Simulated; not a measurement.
System: Cu, space group Fm-3m (No. 225).

Structure:
```
Cu
1.0
     0.00000    1.81484    1.81484
     1.81484    0.00000    1.81484
     1.81484    1.81484    0.00000
Cu
1
Direct
  0.00000 0.00000 0.00000
```

How it was computed, with an electronic-structure code: third-order Birch-Murnaghan fit to density functional energies at scaled volumes of the given relaxed cell, shape and atoms relaxed at each volume (as far as symmetry leaves them free); energies count from the fitted minimum; plane waves with PAW datasets, Γ-centred k mesh. Level: PBE, no spin polarisation.

```csv
setting,value
wave cutoff,420 eV
k mesh,26×26×26
occupations,Gaussian
smearing width,0.1 eV
```

Describe the result: the energy above the minimum and pressure against volume. The volume takes the values 10.520, 10.879, 11.238, 11.596, 11.955, 12.313, 12.672, 13.150 Å³/atom.

A third-order Birch–Murnaghan fit gives V0 = 11.96 Å³/atom, B0 = 141 GPa and B′ = 5.0. The energy above the minimum is 97.8 meV/atom at volume 10.520 Å³/atom and 43.2 meV/atom at 13.150 Å³/atom; the lowest computed point is at volume 11.955 Å³/atom (0.0 meV/atom), and no other minimum shows. The pressure falls from 24.81 GPa at volume 10.520 Å³/atom to −10.56 GPa at 13.150 Å³/atom, and changes sign near 11.96 Å³/atom. The solid is metallic at every point.

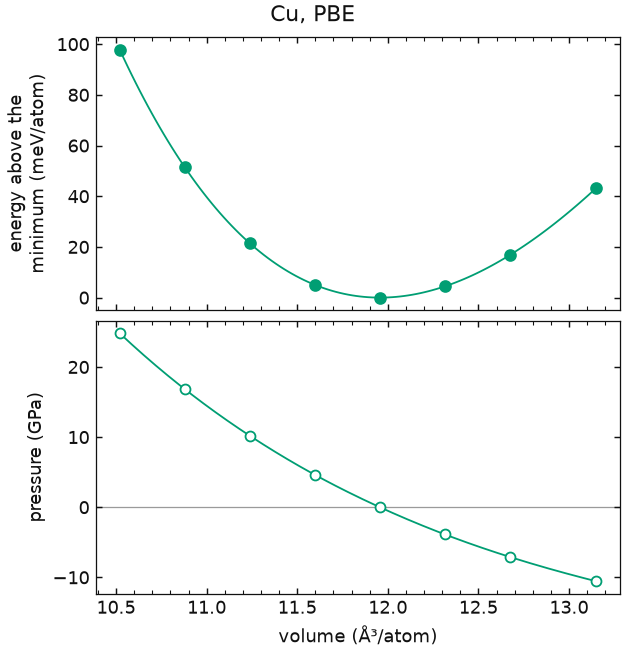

Wall times, where recorded: PBE single point (7 runs), 4.3 to 5.8 s each; PBE cell relaxation, 22 s. They ran on one thread of Arm Neoverse V2. Launch command: `dft run input.yaml --threads 1 --pin off --max-ram 2560MiB --backend cpu --events-out ev --progress --plain --runs-dir out`. Each time covers all that its run computed. The hosts were shared, so the times are rough. The program was a development build.
